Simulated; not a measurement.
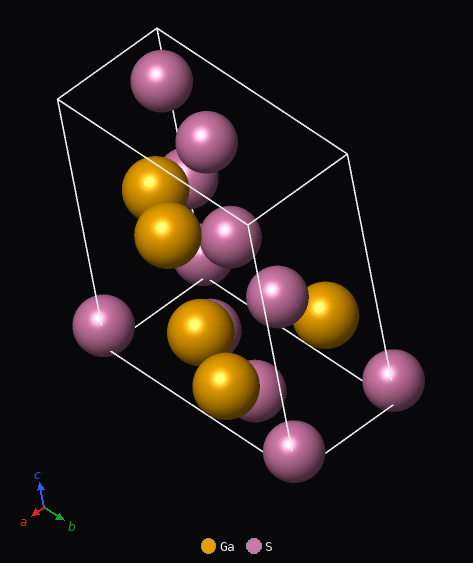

Structure drawing (spheres-only), viewed slightly off an axis. The cell (the run's own, in a reduced setting) is drawn as a box.

```
CELL_PARAMETERS angstrom
-5.57182 -3.18126 -0.01932
0.03428 -6.42206 0.04732
-3.61063 -0.02497 5.94669
ATOMIC_POSITIONS crystal
Ga 0.94187 0.63905 0.15261
Ga 0.88906 0.43005 0.63907
Ga 0.57596 0.29934 0.09249
Ga 0.57110 0.19160 0.61017
S 0.93749 0.96964 0.05624
S 0.08758 0.06595 0.45542
S 0.32917 0.42249 0.46810
S 0.34913 0.20497 0.99025
S 0.63311 0.59778 0.02482
S 0.62026 0.83419 0.51888
```

Setup: DFT, PAW plane waves, r2SCAN; plane waves up to 500 eV, k-points about 0.35 Å⁻¹ apart, Fermi-Dirac smearing of 0.1 eV, no spin polarisation.

Predict the Bader charges.

Ga +1.20 to +1.35 e; S -0.93 to -0.72 e.

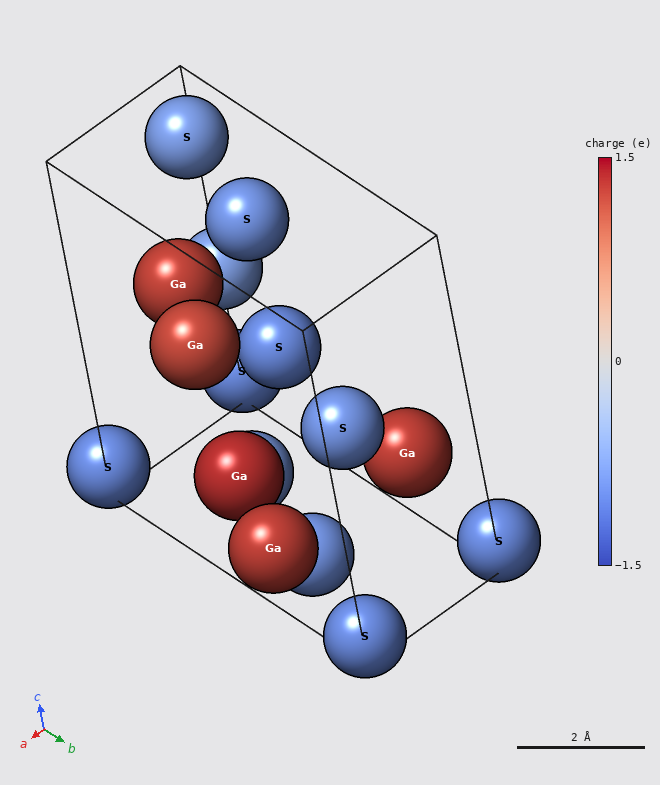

The atoms coloured by those charges.

Note that this is a generated cell, made by putting these elements into a known structure type (the compound may or may not exist in this form), with the atoms shaken, and that it hasn't been relaxed. The program was used for an electronic-structure calculation on it.

At this level of theory the cell isn't at rest (force components up to 3.1 eV/Å), so its distances can differ from those at equilibrium, the more so the softer the solid.

The run behind this (10 atoms in its input) needed 3.3 min of wall time on one thread (processor not recorded). The program was a development build.
